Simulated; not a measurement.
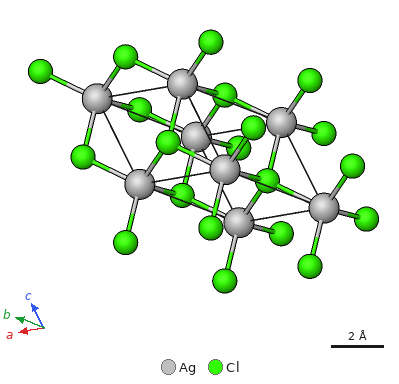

A ball-and-stick rendering, viewed from a general direction. The simulation cell is outlined; an atom on or near a face, edge or corner is repeated at each equivalent position. Some atoms of the next cells are drawn as well.

Input deck:
```yaml
crystal:
  lattice:
    - [0.0, 2.9932651224, 2.9932651224]
    - [2.9932651224, 0.0, 2.9932651224]
    - [2.9932651224, 2.9932651224, 0.0]
  atoms:
    - { symbol: Ag, position: [0.0, 0.0, 0.0] }
    - { symbol: Cl, position: [0.25, 0.25, 0.25] }
kpoints:
  mp_grid: { grid: [6, 6, 6] }
  band_path:
    path:
      - [0.0, 0.0, 0.0]
      - [-0.5, -0.5, 0.0]
      - [-0.375, -0.375, 0.25]
      - [-0.375, 0.0, 0.375]
      - [0.0, 0.0, 0.5]
      - [-0.5, -0.25, 0.25]
    npoints: 1
hamiltonian:
  xc: hse06
scf:
  occupations: { method: fixed }
  n_extra_bands: 4
output:
  forces: true
  stress: true
  eigenvalues: true
  write_density: true
  write_potential: true
  elf: true
  volumetric_format: npy
```
Run as:
```sh
dft run input.yaml --threads 2 --pin off --max-ram 2211MiB --backend cpu --events-out ev --progress --plain --runs-dir out
```

Computational set-up: unnamed code, DFT, HSE06, plane waves, PAW, a kinetic-energy cutoff of 420 eV, a 6×6×6 grid in reciprocal space, no spin polarisation.

> What is the electronic character?

A semiconductor at this level, with a gap of 2.71 eV, direct.

> State the hydrostatic pressure.

The computed pressure is 1.1 GPa (compressed: it would expand).

The structure comes from a structure type filled with these elements by a generator (whether the compound takes this form wasn't checked). Earlier steps of the study may have refined or changed the cell and positions. It was run through an electronic-structure code as a DFT input.

Run time: the HSE06 single point behind this (2 atoms in its input) took 56 s (wall time) on 2 threads (processor not recorded). The program was a development build.
